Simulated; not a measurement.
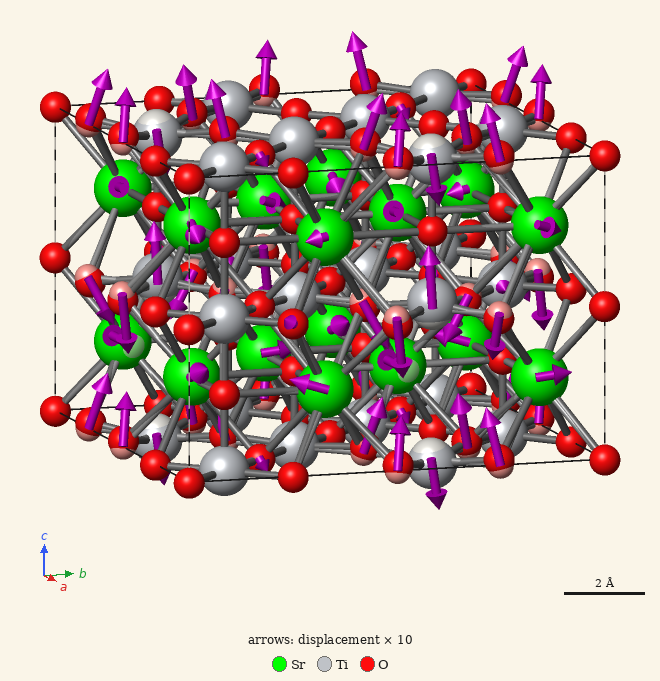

A relaxation of a defect cell of composition Sr$_{8}$Ti$_{8}$O$_{23}$ (cell charge +2). The starting structure is drawn faded, the final one solid; purple arrows show the displacements, 10 times their true length.

The picture is a ball-and-stick view of the larger cell on standard axes (2 times the calculation's cell) (origin shifted), seen slightly off an axis.

The calculation used DFT, PBEsol, PAW, plane waves. Settings: plane-wave cutoff 420 eV; k-point mesh 1 × 1 × 1; mesh shifted by (0.25, 0.25, 0.25); no spin polarisation; atoms relaxed in a fixed cell; force threshold 0.03 eV/Å; at most 80 steps.

What happened in the run?

The atom that moves furthest is an O atom (0.18 Å roughly along [−1 0 −3]). By element the largest moves are O 0.18 Å, Ti 0.16 Å, Sr 0.12 Å. The lattice vectors keep their values. Near-neighbour distances that change, for instance: Sr–Ti 3.324 → 3.519 Å, Sr–Ti 3.345 → 3.536 Å, O–Sr 2.727 → 2.913 Å, O–Sr 2.712 → 2.891 Å. Bond angles that change, for instance: O–Ti–O 178.8° → 163.4°, O–Ti–O 178.0° → 163.4°, Ti–O–Ti 179.7° → 167.5°. Over 6 geometry steps the energy falls by 2.346 eV per cell of the calculation. The largest force component goes from 5.1 to 0.024 eV/Å.

Limits of the set-up: the periodic images lie only 7.8 Å apart, so the values are limited by the cell's size; the cell is charged, on a uniform background, and energies carry no finite-size correction.

Cost: the PBEsol relaxation behind this (39 atoms in its input) took 4.9 s of wall time on one NVIDIA GB300 GPU, with 8 threads of Arm Neoverse V2. Launch command: `dft run in.yaml --threads 8 --pin off --max-ram 118750MiB --runs-dir r --events-out ev --progress --plain --backend cuda --devices 0,`. The host was shared, and the program was a development build.
